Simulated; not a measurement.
System: TaC, space group Fm-3m (No. 225) (one of a set of cubic test structures, which need not be the stable phase).

Method: equation of state of a cubic crystal from periodic Kohn-Sham density functional theory without spin, third-order Birch-Murnaghan fit to the free energies; pressure corrected for the finite basis (development build). Level: HSE06.

structure type rock salt; atoms in cell 2; space group number 225; lattice centring face-centred primitive; k mesh 4×4×4; occupation method Fermi–Dirac; occupation width 0.1 eV; wave cutoff 700 eV; datasets hard PAW; density tolerance 1e-10 eV; bands 20; density cutoff ratio 4; search for lower states default; exchange singularity regularized.

Predict the energy above the lowest point and pressure against volume. The volume takes the values 10.34, 10.68, 11.01, 11.35, 11.69 Å³/atom.

A third-order Birch–Murnaghan fit gives V0 = 11.04 Å³/atom, B0 = 347 GPa and B′ = 4.1. The energy above the lowest point is 54.1 meV/atom at volume 10.34 Å³/atom and 37.0 meV/atom at 11.69 Å³/atom; the lowest computed point is at volume 11.01 Å³/atom (0.0 meV/atom), and no other minimum shows. The pressure falls from 26.1 GPa at volume 10.34 Å³/atom to −17.5 GPa at 11.69 Å³/atom, and changes sign near 11.05 Å³/atom.

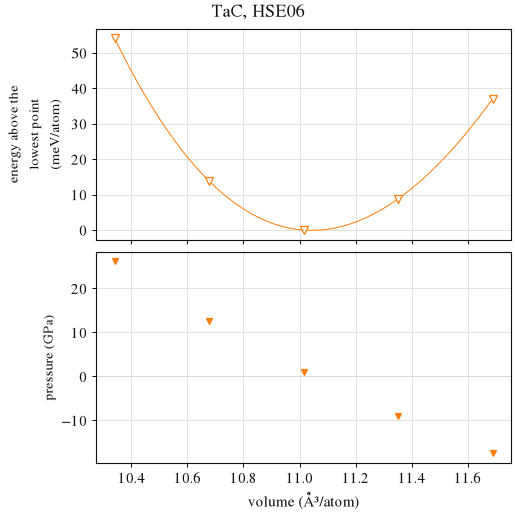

Keep in mind: coarse k-mesh, values are not converged in k; pseudopotentials made with PBE, not this functional.
